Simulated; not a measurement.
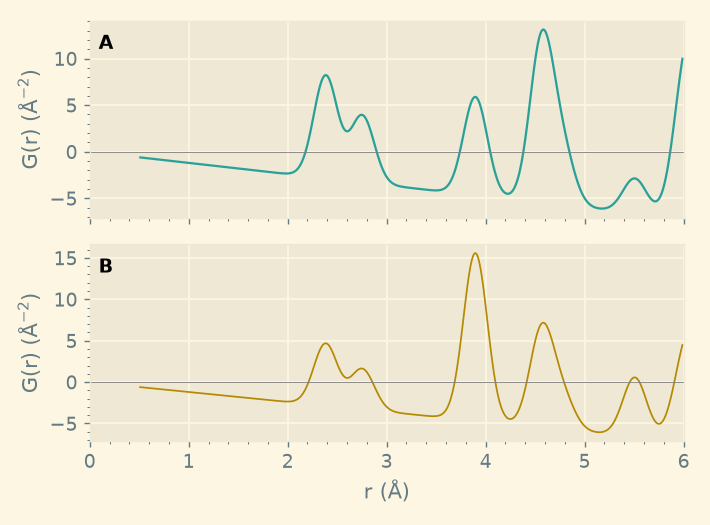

Two calculated pair distribution functions of the same structure of LaF3, one with X-ray weights (atomic numbers) and one with neutron weights (tabulated coherent scattering lengths, natural isotope mix where the element has one), both with peak width σ = 0.12 Å. It is based on the input geometry of an electronic-structure calculation (not necessarily at equilibrium); the starting structure was generated, so it need not be a known form of this composition.

Tell the X-ray curve from the neutron curve.

Curve A is the neutron PDF and B the X-ray PDF. The weight that changes most is that of La–La (first at 3.90 Å): 0.46 for X-rays, 0.11 for neutrons.

Give the weight with which each partial g(r) enters the total (Faber–Ziman weights, summing to 1).

```tsv
pair	X-ray	neutron
La–La	0.46	0.11
La–F	0.44	0.44
F–F	0.10	0.45
```

Scattering lengths used: La 8.24 fm, F 5.65 fm.

Time and hardware: the PBEsol single point behind this (4 atoms in its input) needed 1.6 s of wall time on 4 threads (processor not recorded). The program was a development build.
